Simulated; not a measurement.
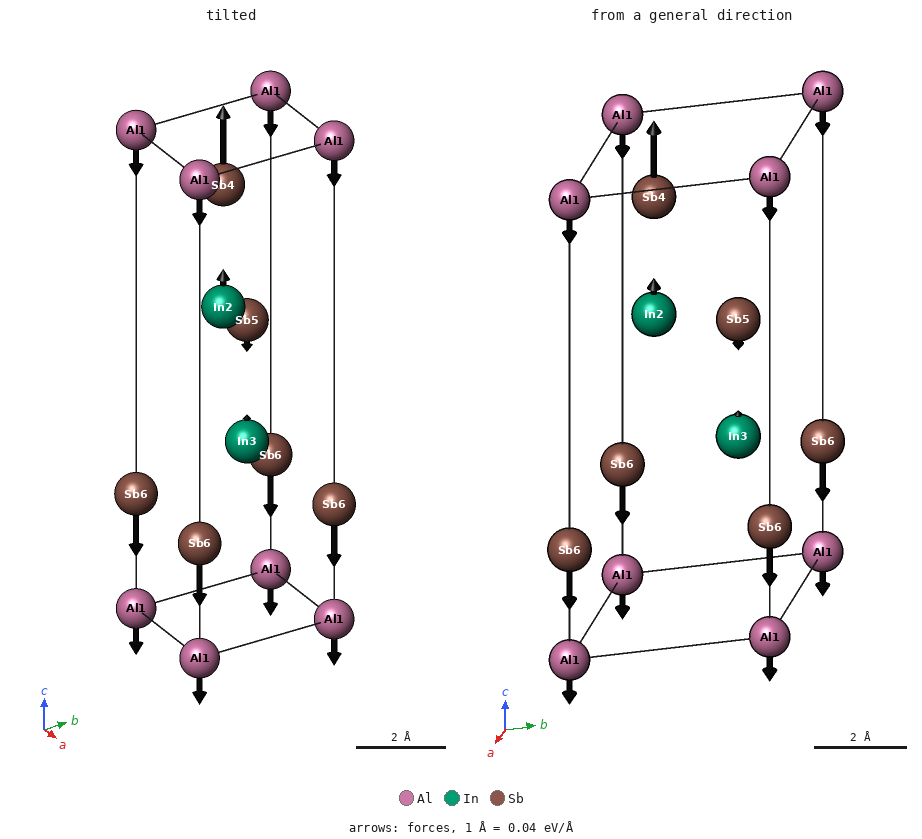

A spheres-only rendering, viewed slightly off an axis and from a general direction. Lines trace the edges of the simulation cell. The arrows are the computed forces on the atoms.

System: AlIn$_{2}$Sb$_{3}$. Level of theory and settings: DFT, PBE, plane waves, PAW, 420 eV cutoff, a 6×6×2 grid in reciprocal space, Fermi-Dirac smearing of 0.02 eV, no spin polarisation.

**Are the atoms in equilibrium?**

No. The atoms still feel forces of up to about 0.056 eV/Å, above a usual threshold of 0.01 to 0.03 eV/Å.

**Where is the maximum force, and how large is it?**

Sb4, about 0.056 eV/Å.

Its origin is a structure type filled with these elements by a generator (whether the compound takes this form wasn't checked). Earlier steps of the study, as a rule a relaxation of our own, may have changed the cell and positions, so they can lie some per cent off the listed ones. It went into a calculation with the program.

Run time: the PBE band structure behind this (6 atoms in its input) took 7.2 s on 4 threads of Intel Xeon Platinum 8488C (Sapphire Rapids), with a peak memory of 0.87 GiB. The host was shared with other jobs. The program was a development build.
